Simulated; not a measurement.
```yaml
crystal:
  lattice:
    - [2.81943, 2.81943, 0.00000]
    - [-2.81943, 2.81943, 0.00000]
    - [0.00000, 0.00000, 5.68126]
  atoms:
    - { symbol: Ga, position: [0.00000, 0.00000, 0.00000] }
    - { symbol: Ga, position: [0.50000, 0.50000, 0.50000] }
    - { symbol: As, position: [0.50000, 0.00000, 0.25000] }
    - { symbol: As, position: [0.00000, 0.50000, 0.75000] }
```

Space group I-4m2; a generated structure, not necessarily the stable one.

Theory: DFT HSE06, scalar-relativistic, plane waves, PAW.

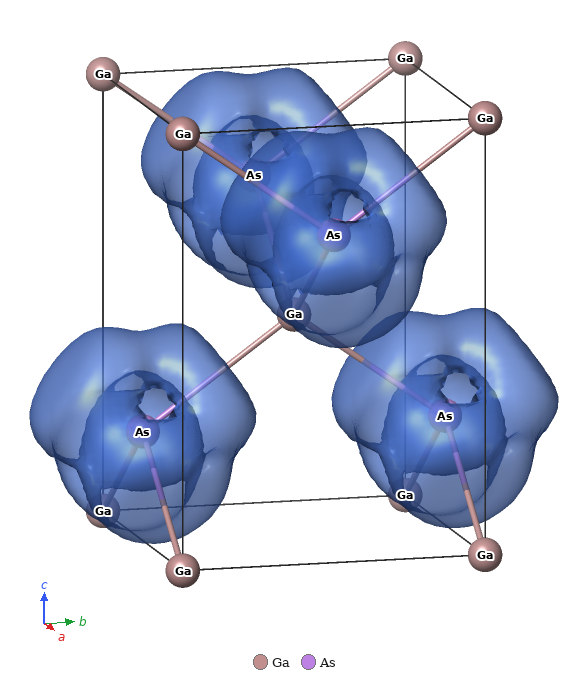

GaAs. Isosurface of the electron localisation function at 0.6 (blue), seen slightly off an axis. Core shells and regions of very low density are left out. Sticks mark near contacts.

Q: Describe the localisation domains.

A: At this value the surface marks out two regions on As in which the atom's valence shell and bonds are merged, counted in one cell of 4 atoms. Regions shared between cells count once.

Values along some short contacts:
Ga–As (2.45 Å): the ELF peaks at about 0.80 between the atoms: a shared electron pair.

Q: Metal or insulator at this level of theory?

A: It is gapped, with a Kohn–Sham gap of 1.4 eV on the k-point mesh (the band edges may lie off the mesh, which would make the gap smaller).

Time and hardware: the HSE06 single point behind this (2 atoms in its input) took 24 s of wall time on 8 threads of Arm Neoverse V1, with a peak memory of 6 GiB. Launch command: `dft run input.yaml --threads 8 --pin off --max-ram 24576MiB --backend cpu --events-out ev --progress --plain --runs-dir out`. The host was shared, so the time is rough. The program was a development build.
